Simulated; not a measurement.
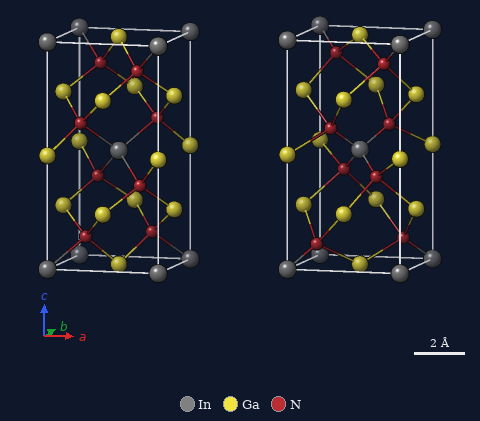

Two geometries of crystalline InGa$_{3}$N$_{4}$ (built on the VAg3O4-121 type type), drawn at one scale. One is the start of a relaxation, the other its converged end. A ball-and-stick model of the conventional cell (2 times the calculation's cell), seen slightly off an axis. Lengths and directions refer to the drawn axes.

Level of theory: DFT, PBEsol, plane waves, PAW. Set-up: plane-wave cutoff 420 eV; k-point mesh 6 × 6 × 6; occupations fermi dirac; smearing width 0.03 eV; no spin polarisation; cell and atoms relaxed; force threshold 0.01 eV/Å; at most 120 steps.

Question: Which one is relaxed?

Answer: The left one is the relaxed one. After 7 accepted moves (9 points after the start) the energy has fallen by 2183 meV per atom. Largest force component: 13 eV/Å at the start, 0.00031 eV/Å at the end. The pressure goes from 49.93 to −0.01 GPa. The SCF was repeated twice at an unchanged geometry on a basis and grid sized afresh for the cell, which shifted the energy by 1.2 meV per atom at most. The largest moves relative to the cell, 0.51 Å, are those of N atoms. Ga and In stay in place. The volume changes by −3.9 %, with a = b 4.701 → 4.625 Å (−1.6 %), c 9.273 → 9.198 Å (−0.8 %). Among the contacts that change: In–N 1.640 → 2.132 Å, Ga–N 2.196 → 1.948 Å, Ga–N 2.180 → 1.964 Å. Among the angles between lasting bonds that change: N–Ga–N 129.1° → 102.6°, Ga–N–Ga 97.9° → 113.0°, In–N–Ga 118.9° → 105.5°. The space group stays I-42m (No. 121). The run took 48 s on 4 threads of Arm Neoverse V1, with other jobs on the host, peak memory 0.51 GiB.
